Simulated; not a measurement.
System: SiC.

```cif
data_structure
_symmetry_space_group_name_H-M 'P 1'
_symmetry_Int_Tables_number 1
_cell_length_a 4.8350
_cell_length_b 4.8350
_cell_length_c 4.8350
_cell_angle_alpha 90.000
_cell_angle_beta 90.000
_cell_angle_gamma 90.000
_cell_volume 113.03
loop_
_atom_site_label
_atom_site_type_symbol
_atom_site_fract_x
_atom_site_fract_y
_atom_site_fract_z
_atom_site_occupancy
Si1 Si 0.00000 0.00000 0.00000 1
Si2 Si 0.50000 0.50000 0.00000 1
Si3 Si 0.50000 0.00000 0.50000 1
Si4 Si 0.00000 0.50000 0.50000 1
C1 C 0.50000 0.00000 0.00000 1
C2 C 0.00000 0.50000 0.00000 1
C3 C 0.00000 0.00000 0.50000 1
C4 C 0.50000 0.50000 0.50000 1
```

Space group Fm-3m; a generated structure, not necessarily the stable one; computed pressure about −44 GPa in this cell.

Level of theory: Kohn-Sham DFT of a periodic cell, HSE03, built-in PAW.

Question: What will maps of the valence pseudo-density and electron localisation function show?

Answer: Si–C (2.42 Å): ρ at the midpoint is about 0.36 e/Å³; the ELF peaks at about 0.85 between the atoms.

Question: Does the calculation make it a metal, or give it a gap?

Answer: It has no gap at the Fermi level in this calculation.

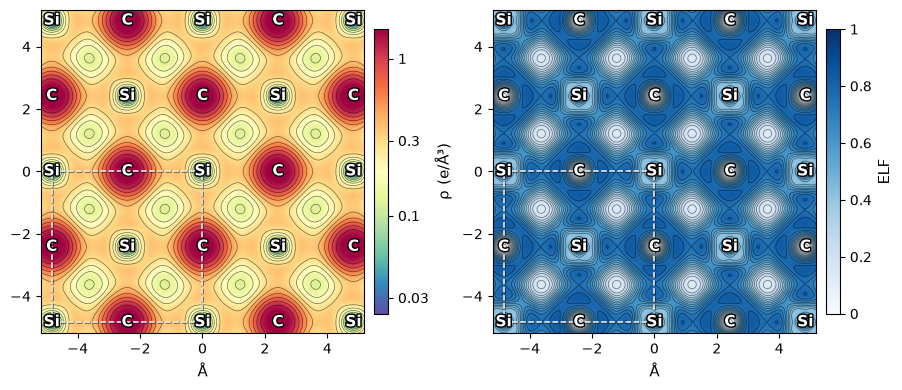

Computed valence pseudo-density and electron localisation function on the (010) plane of the conventional cell, in this order. 

A run of the HSE03 band structure behind this (2 atoms in its input) needed 59 s of wall time on 2 threads of AMD EPYC 7R32 (Zen 2), with a peak memory of 0.57 GiB. Launch command: `dft run input.yaml --threads 2 --pin off --max-ram 5632MiB --backend cpu --events-out ev --progress --plain --runs-dir out`. The host was shared, so the time is rough. The program was a development build.
